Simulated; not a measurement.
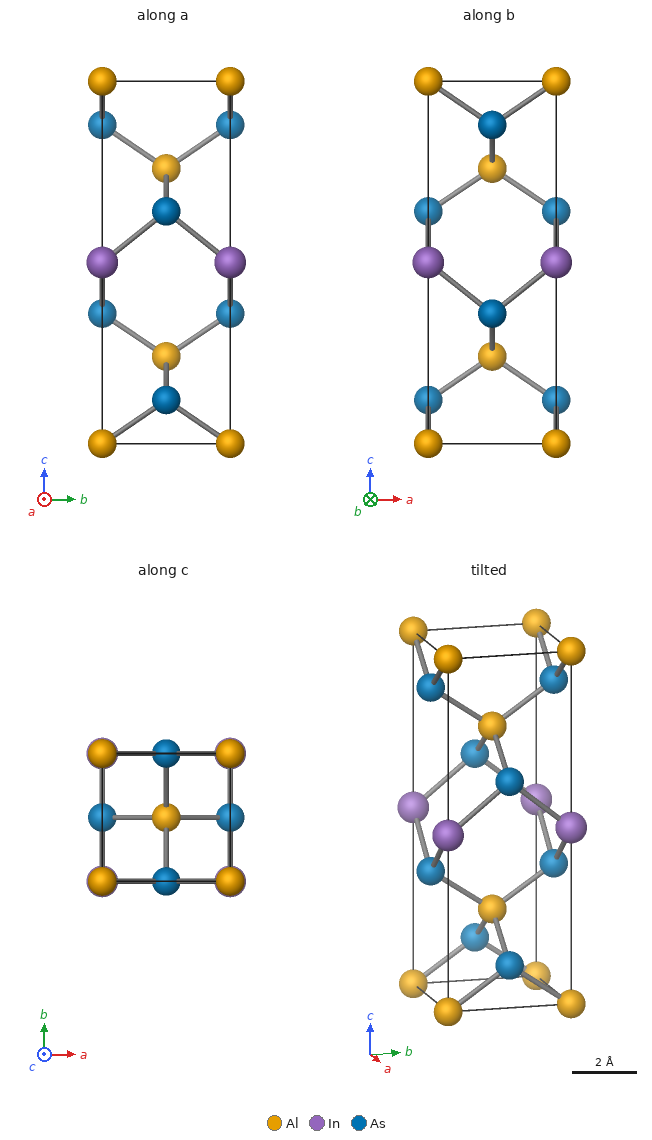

Structure drawing (ball-and-stick), viewed along the a axis, along the b axis, along the c axis and slightly off an axis. The edges of the conventional unit cell are marked.

Lattice parameters: a = 4.042 Å, b = 4.042 Å, c = 11.449 Å, α = 90.00°, β = 90.00°, γ = 90.00°. Put a along x and b in the xy plane.

### Write down what is shown as a POSCAR file, with free fractional coordinates to two decimals.

```
Al In As
1.0
     4.042    0.000    0.000
     0.000    4.042    0.000
     0.000    0.000   11.449
Al In As
3 1 4
Direct
  0.50 0.50 0.24
  0.00 0.00 0.00
  0.50 0.50 0.76
  0.00 0.00 0.50
  0.00 0.50 0.12
  0.50 0.00 0.88
  0.00 0.50 0.64
  0.50 0.00 0.36
```

Origin of the cell: a structure type filled with these elements by a generator (whether the compound takes this form wasn't checked). It was relaxed at fixed volume with the program, DFT PBE, scalar-relativistic, plane waves, PAW.

At this level of theory the run's own cell isn't at rest (compressed, at 4 GPa), so its distances can differ from those at equilibrium, the more so the softer the solid.

Run time: the PBE fixed-volume relaxation behind this (8 atoms in its input) needed 27 s of wall time on 4 threads of Intel Xeon Platinum 8375C (Ice Lake), with a peak memory of 0.75 GiB. The host was shared, so the time is rough. The program was a development build.
